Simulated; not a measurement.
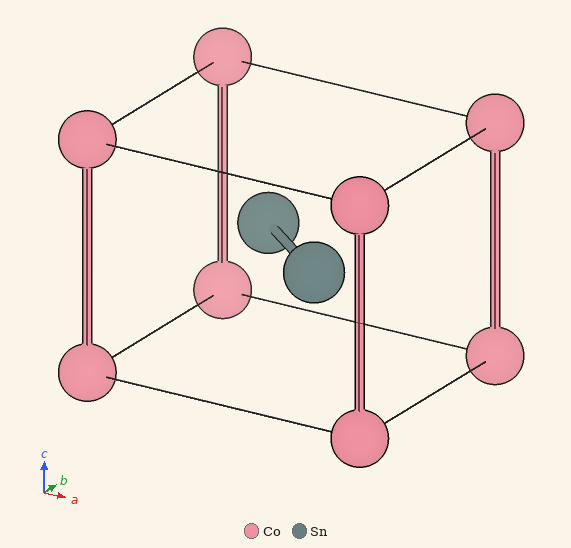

We look at a ball-and-stick model of the crystal slightly off an axis. The conventional unit cell is drawn as a box.

Unit-cell dimensions: a = 5.09 Å, b = 5.09 Å, c = 2.92 Å, α = 90.00°, β = 90.00°, γ = 120.00°.

Count the atoms and give the formula.

Answer. CoSn2. The cell holds 1 Co, 2 Sn, counting shared atoms by their share.

Give the space group.

Answer. P6/mmm (No. 191), with Co on 1a and Sn on 2d.

What is the name of this structure type?

Answer. AlB₂ type.

The model was built from a textbook structure type filled with these elements (whether it is the usual form wasn't checked). The final geometry of a relaxation with the program, DFT PBE, scalar-relativistic, plane waves, PAW is shown.

The PBE cell relaxation behind this (3 atoms in its input) took 88 s of wall time on one thread of Intel Xeon 6975P-C (Granite Rapids), with a peak memory of 0.76 GiB. The host was shared, so the time is rough. The program was a development build.
